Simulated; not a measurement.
Run report: YbPd$_{2}$P$_{2}$, geometry relaxation (part 1 of 2)

The run: geometry relaxation of YbPd$_{2}$P$_{2}$ (I4/mmm, 5 atoms in the cell). Method and program: DFT PBE+U, scalar-relativistic, plane waves, PAW, Ueff = 6 eV on Yb f, no spin polarisation.

Figures and captions count atoms from 1; the log counts them from 0 in places.

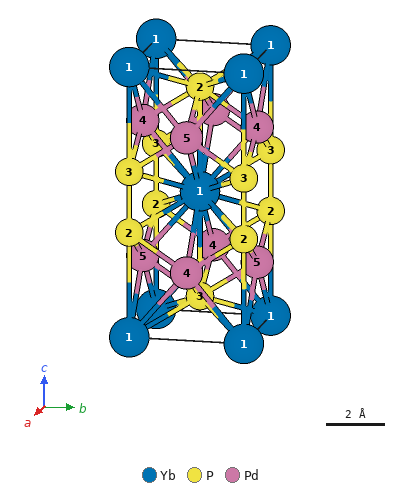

Figure 1. The input geometry (ball-and-stick view of the cell 2 times as large as that of the calculation, set on its symmetry axes, seen slightly off an axis; atoms are numbered from 1 in the order of the input).

## Key numbers

- outcome: converged
- space group (tolerance 0.01 Å): I4/mmm (139)
- electrons treated: 70
- free energy: −29256.0323 eV
- Fermi energy: 16.256 eV
- gap on the k-point mesh: none (metallic)
- pressure: 4.27 GPa
- final volume: 81.70 Å³
- field gradient V_zz (10²¹ V/m²): Yb −4.22, P 4.09, P 4.09, Pd 1.43, Pd 1.43
- largest force (length of the vector) at the end: 0.004 eV/Å
- final cell: a = 5.659 Å, b = 5.659 Å, c = 5.659 Å, α = 137.52°, β = 137.52°, γ = 61.63°
- hardware: 4 threads of Arm Neoverse V1, 24 GiB of memory available, shared host
- wall time: 71 s (CPU time 4.6 min)
- peak memory: 1.4 GiB

## Notes

The program warns: the field gradients leave out spin–orbit coupling; the SCF threshold is looser than advised for the printed stress. DFT+U on an f shell has many self-consistent states, and spin–orbit coupling is left out here.

## Input
```yaml
crystal:
  lattice:
    - [-2.05, 2.05, 4.86]
    - [2.05, -2.05, 4.86]
    - [2.05, 2.05, -4.86]
  atoms:
    - { symbol: Yb, position: [0.0, 0.0, 0.0] }
    - { symbol: P, position: [0.3875887501, 0.3875887501, 0.0] }
    - { symbol: P, position: [0.6124112499, 0.6124112499, 0.0] }
    - { symbol: Pd, position: [0.75, 0.25, 0.5] }
    - { symbol: Pd, position: [0.25, 0.75, 0.5] }
basis:
  ecutwfc: 420
  ecutrho_ratio: 4
kpoints:
  mp_grid: { grid: [14, 14, 14] }
hamiltonian:
  xc: pbe
  hubbard: { sites: [{ species: Yb, l: f, u_eff: 6.0 }] }
scf:
  occupations: { method: gaussian, width: 0.05 }
output:
  forces: true
  stress: true
  eigenvalues: true
  populations: true
  efg:
    contact_densities: true
    quadrupole_moments_barn: { Pd: 0.66, Yb: 2.8 }
relax:
  f_tol: 0.01
  max_steps: 40
```

Launch command:
```bash
dft run input.yaml --threads 4 --pin off --max-ram 10240MiB --backend cpu --events-out ev --progress --plain --runs-dir out
```

## Output
```
Warning: output.stress: scf.convergence.dr2_threshold = 1e-7 eV (the SCF's general default) is looser than the 5e-10 eV advised for a printed stress (1e-10 eV for each atom of the cell: 5). What an SCF threshold leaves in a stress goes as its square root, and in the free energy as the threshold itself, and one threshold admits the most on a small cell: of the crystals measured, under no hybrid functional and no lock of the moments, on runs that ended without the residual-converged pass, on stresses that held no estimate of that error, the worst erred by over 100 MPa in a component at 1e-7 eV an atom and by under 5 at 1e-10. Every solve of this run answers to scf.convergence.dr2_threshold, and the tensor of one is reported: a single SCF on the reported geometry and on this run's grids (its basis.xc_grid and basis.ecutrho_ratio typed), with scf.convergence.dr2_threshold at 5e-10 eV or tighter, prints it and tightens no other solve. Else set scf.convergence.dr2_threshold to 5e-10 eV or tighter. The threshold is an SCF's pass mark: one that does not reach it within its budget of iterations ends unconverged, or closes short of it on a stop that the run arms, and scf.convergence.dr2_threshold's page says what that costs each kind of run
Yb: projections on atomic orbitals take those of the free atom [Kr 4d10] 4f14 5s2 5p6 5d0 6s2, of charge +0.00 (hamiltonian.pseudopotentials.projection_atoms); the dataset's partial waves leave at most 1.5e-4 of an orbital's norm unspanned inside its sphere
P: projections on atomic orbitals take those of the free atom [Ne] 3s2 3p3, of charge +0.00 (hamiltonian.pseudopotentials.projection_atoms); the dataset's partial waves leave at most 1.0e-7 of an orbital's norm unspanned inside its sphere
Pd: projections on atomic orbitals take those of the free atom [Ar 3d10] 4s2 4p6 4d10, of charge +0.00 (hamiltonian.pseudopotentials.projection_atoms); the dataset's partial waves leave at most 1.0e-5 of an orbital's norm unspanned inside its sphere
Pd, Yb: output.efg is read without spin–orbit coupling, which moves field gradients at and beside such atoms by some per cent and up to a factor of two; PAW files take it under magnetization.noncollinear and magnetization.spin_orbit
Engine: dft, aarch64-unknown-linux-gnu
Pseudopotentials: kind: paw
Pseudopotential: Yb, paw, valence charge 24, recommended cutoff 420 eV (normal), Yb.paw
Pseudopotential: P, paw, valence charge 5, recommended cutoff 420 eV (normal), P.paw
Pseudopotential: Pd, paw, valence charge 18, recommended cutoff 420 eV (normal), Pd.paw
Functional definition: PBE
  parameter kappa = 0.804
  parameter beta = 0.06672455060314922
  exchange = pbe_x(kappa = kappa, mu = beta*pi^2/3)
  correlation = pbe_c(beta = beta)
Crystal: 5 atoms, lattice volume = 81.697 Å³
Basis set: ecut = 420 eV, 1629 PW (Γ), exchange–correlation on 80×80×80 points (8 copies of the dense FFT grid, shifted against one another)
Bands: 42, of which v1, the nominal top of the filled ones, is band 35 counted from 1 (34 counted from 0)
Symmetry: 16 space group operations
Space group: I4/mmm (ITA 139), of the structure as read, at distance tolerance 4.3e-5 Å
k-points: 244 of 2744
Non-local potential: Yb, projectors of the file, l = 0: 3, l = 1: 2, l = 2: 2, l = 3: 3
Non-local potential: P, projectors of the file, l = 0: 2, l = 1: 2, l = 2: 2
Non-local potential: Pd, projectors of the file, l = 0: 2, l = 1: 2, l = 2: 2, l = 3: 1
PAW form: soft (Blöchl's): semilocal exchange-correlation on the pseudo side does not see the compensation charge
PAW one-centre angular grid: Yb, 590 points (default); XC on 64 Gauss nodes
PAW one-centre angular grid: P, 110 points (default); XC on 64 Gauss nodes
PAW one-centre angular grid: Pd, 590 points (default); XC on 64 Gauss nodes
Initial density: superposition of atomic densities (chi_scale 0.1, normalization cell, long waves of neutral atoms under a Hubbard term (reshape's long-wave potential 0.00 eV rms, cloud 2.46 Å wide))
Initial wavefunctions: pseudopotential atomic-orbital guess
Functional: x = pbe(κ = 0.804, μ = 0.2195149727645171), c = pbe(β = 0.06672455060314922)
SCF iter   1: F=—  HF=-29263.524793 eV  |F-HF|=—  |Δ(HF+E_count)|=         —  Δρ=1.98e-1  dr2=5.65e1  ethr=3.10e-3  ⟨swp⟩=6.7  Hψ=42185  notcnv=0  defer=4
preconditioner: auto → Kerker (q_TF=auto, 2.659 Å⁻¹)  [metal: Δε(μ)=0.006 eV  Ē_g=9.622 eV  σ=0.050 eV  W_gap=0.07  n_scr=32 (ndim 8)  ℏωp=29.6 eV  f_vac=0.000  D(μ)=3.69/eV (n_scr^D=32)]
SCF iter   2: F=—  HF=-29256.922744 eV  |F-HF|=—  |Δ(HF+E_count)|=    6.60e0  Δρ=7.85e-2  dr2=3.32e0  ethr=3.10e-3  ⟨swp⟩=4.4  Hψ=28374  notcnv=0  defer=450
SCF iter   3: F=—  HF=-29256.674532 eV  |F-HF|=—  |Δ(HF+E_count)|=   2.48e-1  Δρ=4.64e-2  dr2=1.55e0  ethr=3.10e-3  ⟨swp⟩=3.4  Hψ=26483  notcnv=0  defer=487
SCF iter   4: F=—  HF=-29256.142003 eV  |F-HF|=—  |Δ(HF+E_count)|=   5.33e-1  Δρ=2.60e-2  dr2=5.35e-1  ethr=2.21e-3  ⟨swp⟩=2.9  Hψ=18549  notcnv=0  defer=481
SCF iter   5: F=—  HF=-29256.033080 eV  |F-HF|=—  |Δ(HF+E_count)|=   1.09e-1  Δρ=1.15e-2  dr2=7.42e-2  ethr=7.65e-4  ⟨swp⟩=3.1  Hψ=22012  notcnv=0  defer=491
SCF iter   6: F=—  HF=-29256.029315 eV  |F-HF|=—  |Δ(HF+E_count)|=   3.76e-3  Δρ=6.71e-3  dr2=2.54e-2  ethr=1.06e-4  ⟨swp⟩=2.3  Hψ=18018  notcnv=0  defer=492
SCF iter   7: F=—  HF=-29256.031098 eV  |F-HF|=—  |Δ(HF+E_count)|=   1.78e-3  Δρ=2.91e-3  dr2=5.72e-3  ethr=3.63e-5  ⟨swp⟩=2.0  Hψ=14757  notcnv=0  defer=492
SCF iter   8: F=—  HF=-29256.029726 eV  |F-HF|=—  |Δ(HF+E_count)|=   1.37e-3  Δρ=6.75e-4  dr2=3.80e-4  ethr=8.17e-6  ⟨swp⟩=2.0  Hψ=17495  notcnv=0  defer=492
SCF iter   9: F=—  HF=-29256.029693 eV  |F-HF|=—  |Δ(HF+E_count)|=   3.34e-5  Δρ=3.44e-4  dr2=1.20e-4  ethr=5.43e-7  ⟨swp⟩=1.8  Hψ=11236  notcnv=0  defer=492
SCF iter  10: F=—  HF=-29256.029672 eV  |F-HF|=—  |Δ(HF+E_count)|=   2.08e-5  Δρ=1.05e-4  dr2=9.98e-6  ethr=1.72e-7  ⟨swp⟩=2.0  Hψ=15116  notcnv=0  defer=492
SCF iter  11: F=-29256.029669 eV  HF=-29256.029670 eV  |F-HF|=1.34e-6  |Δ(HF+E_count)|=   1.71e-6  Δρ=3.36e-5  dr2=1.08e-6  ethr=3.57e-9  ⟨swp⟩=14.4  Hψ=60997  notcnv=0
SCF 1 converged in 11 iterations: F = -29256.029669 eV  dr2 = 1.08e-6
  greatest PAW one-centre occupation: 0.999 electrons in one spin orbital (limit 2), on the Pd atom at site 4 (counted from 0), in its partial waves of l = 0
relax step   1: F+E_penalty+E_count = -29256.02966875 eV  Δ(F+E_penalty+E_count) = +0.000e0 eV  max|allowed force component| = 2.466e-1 eV/Å  Δτ_max = 0.0000 Å  (11 SCF iters, dr2 threshold 2.50e-6 eV, accepted)
Initial density: handed on by an earlier stage of this run
Initial wavefunctions: those handed on with the density
iter 1 solved again at ethr=1.64e-7 eV; its pass at ethr=3.10e-3 eV (dr2=1.15e-4 eV) is discarded
SCF iter   1: F=—  HF=-29256.031661 eV  |F-HF|=—  |Δ(HF+E_count)|=         —  Δρ=4.04e-4  dr2=1.40e-4  ethr=1.64e-7  ⟨swp⟩=3.0  Hψ=34938  notcnv=0  defer=448
preconditioner: auto → Kerker (q_TF=auto, 2.659 Å⁻¹)  [metal: Δε(μ)=0.006 eV  Ē_g=9.479 eV  σ=0.050 eV  W_gap=0.07  n_scr=32 (ndim 8)  ℏωp=29.6 eV  f_vac=0.000  D(μ)=1.90/eV (n_scr^D=10)]
SCF iter   2: F=—  HF=-29256.031633 eV  |F-HF|=—  |Δ(HF+E_count)|=   2.88e-5  Δρ=2.30e-4  dr2=5.55e-5  ethr=1.64e-7  ⟨swp⟩=1.7  Hψ=11604  notcnv=0  defer=448
SCF iter   3: F=—  HF=-29256.031619 eV  |F-HF|=—  |Δ(HF+E_count)|=   1.36e-5  Δρ=1.07e-4  dr2=8.66e-6  ethr=7.93e-8  ⟨swp⟩=2.0  Hψ=15422  notcnv=0  defer=448
SCF iter   4: F=—  HF=-29256.031618 eV  |F-HF|=—  |Δ(HF+E_count)|=   1.15e-6  Δρ=7.11e-5  dr2=3.56e-6  ethr=5.43e-9  ⟨swp⟩=11.4  Hψ=58829  notcnv=0
SCF iter   5: F=-29256.031616 eV  HF=-29256.031616 eV  |F-HF|=4.44e-7  |Δ(HF+E_count)|=   1.37e-6  Δρ=2.20e-5  dr2=3.48e-7  ethr=5.08e-9  ⟨swp⟩=6.9  Hψ=41680  notcnv=0
SCF 2 converged in 5 iterations: F = -29256.031616 eV  dr2 = 3.48e-7
relax step   2: F+E_penalty+E_count = -29256.03161596 eV  Δ(F+E_penalty+E_count) = -1.947e-3 eV  max|allowed force component| = 1.294e-1 eV/Å  Δτ_max = 0.0052 Å  (5 SCF iters, dr2 threshold 3.80e-6 eV, accepted)
SCF iter   1: F=—  HF=-29256.032398 eV  |F-HF|=—  |Δ(HF+E_count)|=         —  Δρ=4.53e-4  dr2=1.86e-4  ethr=2.42e-6  ⟨swp⟩=3.0  Hψ=24510  notcnv=0  defer=458
preconditioner: auto → Kerker (q_TF=auto, 2.659 Å⁻¹)  [metal: Δε(μ)=0.006 eV  Ē_g=9.475 eV  σ=0.050 eV  W_gap=0.07  n_scr=32 (ndim 8)  ℏωp=29.6 eV  f_vac=0.000  D(μ)=1.94/eV (n_scr^D=10)]
SCF iter   2: F=—  HF=-29256.032358 eV  |F-HF|=—  |Δ(HF+E_count)|=   4.03e-5  Δρ=2.59e-4  dr2=7.35e-5  ethr=2.66e-7  ⟨swp⟩=1.3  Hψ=12776  notcnv=0  defer=458
SCF iter   3: F=—  HF=-29256.032342 eV  |F-HF|=—  |Δ(HF+E_count)|=   1.60e-5  Δρ=1.63e-4  dr2=2.04e-5  ethr=1.05e-7  ⟨swp⟩=2.0  Hψ=15383  notcnv=0  defer=458
SCF iter   4: F=—  HF=-29256.032337 eV  |F-HF|=—  |Δ(HF+E_count)|=   4.60e-6  Δρ=8.66e-5  dr2=5.07e-6  ethr=2.92e-8  ⟨swp⟩=2.7  Hψ=16664  notcnv=0  defer=458
SCF iter   5: F=-29256.032335 eV  HF=-29256.032335 eV  |F-HF|=3.48e-7  |Δ(HF+E_count)|=   1.94e-6  Δρ=2.64e-5  dr2=4.24e-7  ethr=1.50e-9  ⟨swp⟩=10.4  Hψ=61825  notcnv=0
SCF 3 converged in 5 iterations: F = -29256.032335 eV  dr2 = 4.24e-7
relax step   3: F+E_penalty+E_count = -29256.03233488 eV  Δ(F+E_penalty+E_count) = -7.189e-4 eV  max|allowed force component| = 3.712e-3 eV/Å  Δτ_max = 0.0057 Å  (5 SCF iters, dr2 threshold 1.05e-6 eV, accepted)
iter 1 solved again at ethr=6.07e-10 eV; its pass at ethr=3.10e-3 eV (dr2=4.25e-7 eV) is discarded
SCF iter   1: F=—  HF=-29256.032335 eV  |F-HF|=—  |Δ(HF+E_count)|=         —  Δρ=2.64e-5  dr2=4.25e-7  ethr=6.07e-10  ⟨swp⟩=1.0  Hψ=26352  notcnv=0
preconditioner: auto → Kerker (q_TF=auto, 2.659 Å⁻¹)  [metal: Δε(μ)=0.008 eV  Ē_g=9.476 eV  σ=0.050 eV  W_gap=0.08  n_scr=32 (ndim 8)  ℏωp=29.6 eV  f_vac=0.000  D(μ)=1.94/eV (n_scr^D=10)]
SCF iter   2: F=—  HF=-29256.032335 eV  |F-HF|=—  |Δ(HF+E_count)|=   5.98e-8  Δρ=1.97e-5  dr2=2.15e-7  ethr=6.07e-10  ⟨swp⟩=2.8  Hψ=16762  notcnv=0
SCF iter   3: F=—  HF=-29256.032335 eV  |F-HF|=—  |Δ(HF+E_count)|=   7.94e-8  Δρ=1.31e-5  dr2=1.23e-7  ethr=3.07e-10  ⟨swp⟩=2.8  Hψ=16815  notcnv=0
SCF iter   4: F=-29256.032335 eV  HF=-29256.032335 eV  |F-HF|=7.60e-9  |Δ(HF+E_count)|=   1.79e-9  Δρ=4.20e-6  dr2=1.61e-8  ethr=1.43e-10  ⟨swp⟩=5.0  Hψ=42349  notcnv=0
SCF 4 converged in 4 iterations: F = -29256.032335 eV  dr2 = 1.61e-8
relax step   4: F+E_penalty+E_count = -29256.03233520 eV  Δ(F+E_penalty+E_count) = -3.194e-7 eV  max|allowed force component| = 3.782e-3 eV/Å  Δτ_max = 0.0000 Å  (4 SCF iters, accepted)
```

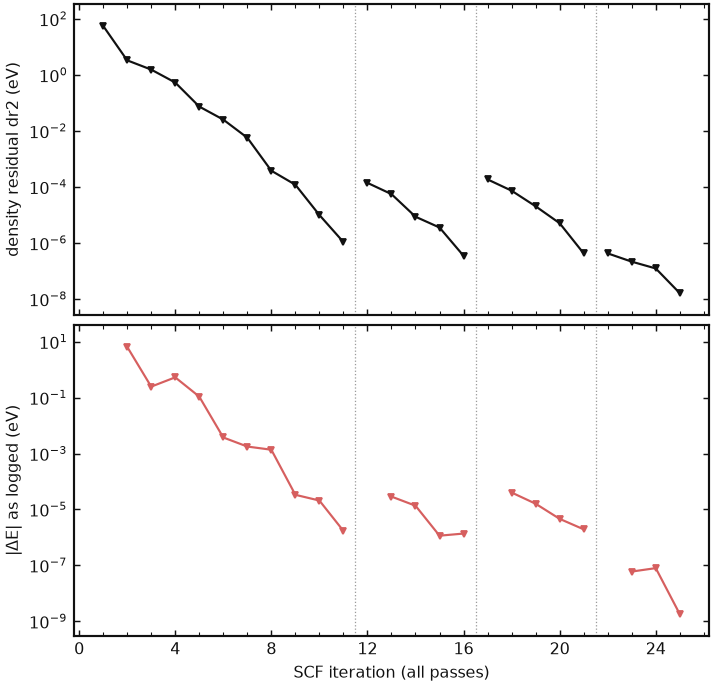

Figure 2. Convergence of the self-consistent field: density residual dr2 and size of the energy change against the SCF iteration. The dotted lines part the SCF passes of the relaxation: geometry steps, rejected trials and re-solves on a re-selected basis. The passes take 11, 5, 5 and 4 iterations.
